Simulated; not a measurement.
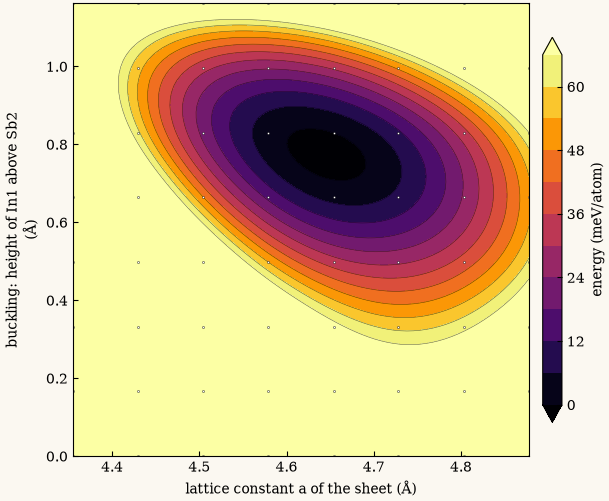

A two-dimensional sheet of InSb of the honeycomb type (2 atoms in the cell). The lattice constant and the buckling of a sheet are varied, nothing relaxed. The first coordinate is: lattice constant a of the sheet (both vectors scaled alike); the second: buckling: height of In1 above Sb2. Grid: 8 × 8 points. Points are written as (first, second). Energies are in meV/atom, from the lowest grid point. The calculation used DFT PBE+D3(BJ), scalar-relativistic, plane waves, PAW. Settings: cutoff 420 eV, k-mesh 9×9×1, gaussian smearing 0.02 eV, no spin polarisation.

In the figure: filled contours, dots at the grid points, one colour for all values above the top of the scale. Between grid points the surface is interpolated.

Where is the minimum, and how stiff is the well along each coordinate?

Answer. The interpolated minimum is at the first coordinate ≈ 4.645 Å, the second coordinate ≈ 0.776 Å. The curvatures there are about 5.3 eV/Å² and 2.4 eV/Å², with a cross term of about 1.4 eV/Å² (per cell of 2 atoms). Round the minimum the valley is somewhat tilted: raising the first coordinate shifts the best value of the second coordinate downwards (coupling k₁₂/√(k₁₁k₂₂) about 0.4).

PAW datasets: the set soft_1.

Cost: the run behind this (2 atoms in its input) took 16 min on one thread of Intel Xeon Platinum 8488C (Sapphire Rapids). Command: `dft run input.yaml --threads 1 --pin off --max-ram 3072MiB --backend cpu --events-out ev --progress --plain --runs-dir out`. The host was shared, so the time is rough. The program was a development build.
